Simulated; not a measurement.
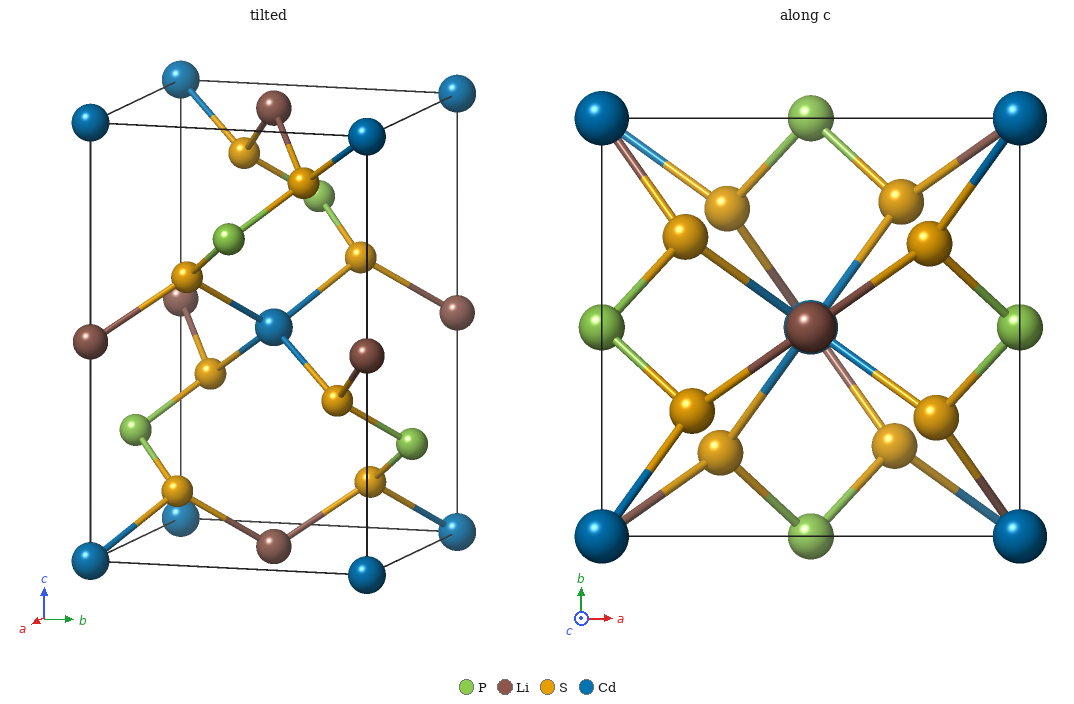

This ball-and-stick model is shown slightly off an axis and along the c axis. Atoms at the boundary of the conventional unit cell (the box) are drawn once for each face, edge or corner they touch. Cell: a = 6.00 Å, b = 6.00 Å, c = 9.16 Å, α = 90.00°, β = 90.00°, γ = 90.00°.

Provenance: a generated cell, made by putting these elements into a known structure type (the compound may or may not exist in this form). The picture shows the end point of a geometry optimisation with DFT, PAW plane waves, r2SCAN.

Notes on the structure:

The material is LiCdPS4. Space group: I-4 (No. 82). Lattice: body-centred tetragonal. Content of the cell: 2 Li, 2 Cd, 2 P, 8 S (Z = 2). About every P there are four S in a distorted tetrahedral arrangement at about 2.0 Å. Around each Li lie four S in a distorted tetrahedral arrangement at about 2.4 Å. About every S there is one P, one Li and one Cd (about 2.0 Å to P, 2.4 Å to Li, 2.5 Å to Cd). Each Cd atom is coordinated by four S in a distorted tetrahedral arrangement at about 2.5 Å. The bonds build a three-dimensional framework.

Setup: unnamed code, DFT, PAW plane waves, r2SCAN; a kinetic-energy cutoff of 500 eV, k-points about 0.34 Å⁻¹ apart, Fermi-Dirac smearing of 0.011 eV, no spin polarisation.

Does it come out as a metal, or with a gap?

An insulator at this level, with a gap of 3.21 eV on the k-mesh.

State the Bader charges by element.

Li +0.89 e; Cd +0.98 e; P +1.61 e; S -0.87 e.

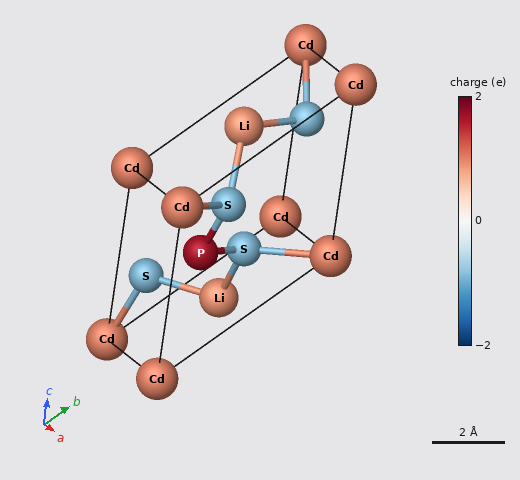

The atoms coloured by those charges. The run's cell of 7 atoms is drawn, so axes and origin can differ from the first picture.

Is the structure relaxed at this level of theory?

Yes. All forces vanish to within 0.01 eV/Å. The pressure is 0.0 GPa, close to zero.

Cost: the run behind this (7 atoms in its input) took 2.2 min of wall time on 2 threads of Arm Neoverse V1, with a peak memory of 0.83 GiB. The command was `dft run input.yaml --threads 2 --pin off --max-ram 2560MiB --backend cpu --events-out ev --progress --plain --runs-dir out`. The host was shared with other jobs. The program was a development build.
